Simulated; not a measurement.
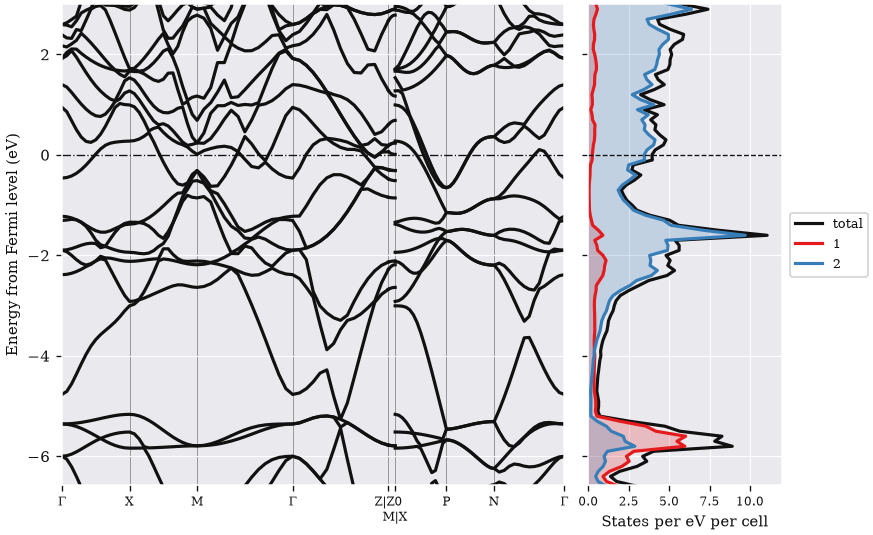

Band structure and density of states. Energies are counted from the Fermi level. The partial curves are projected on Löwdin-orthogonalised atomic shells.

Calculation on Hf₂S, space group I4/mcm, 6 atoms in the cell.

Level of theory: DFT PBE, scalar-relativistic, plane waves, PAW, no spin polarisation, 10×10×10 k mesh, 420 eV cutoff, Gaussian smearing of 0.1 eV.

Assign each number in the legend. The candidates: Hf, S.

Answer. 1 is S; 2 is Hf.

Is there a gap at the Fermi level?

Answer. A metal: 3 bands cross the Fermi level along this path.

The structure is an invented one, so it need not be a known or stable phase. Spin-orbit coupling is left out, which matters for Hf.

Cost: the PBE single point behind this (6 atoms in its input) took 1.9 min (wall time) on one thread of Intel Xeon Platinum 8488C (Sapphire Rapids), with a peak memory of 1.1 GiB. The host was shared, and the program was a development build.
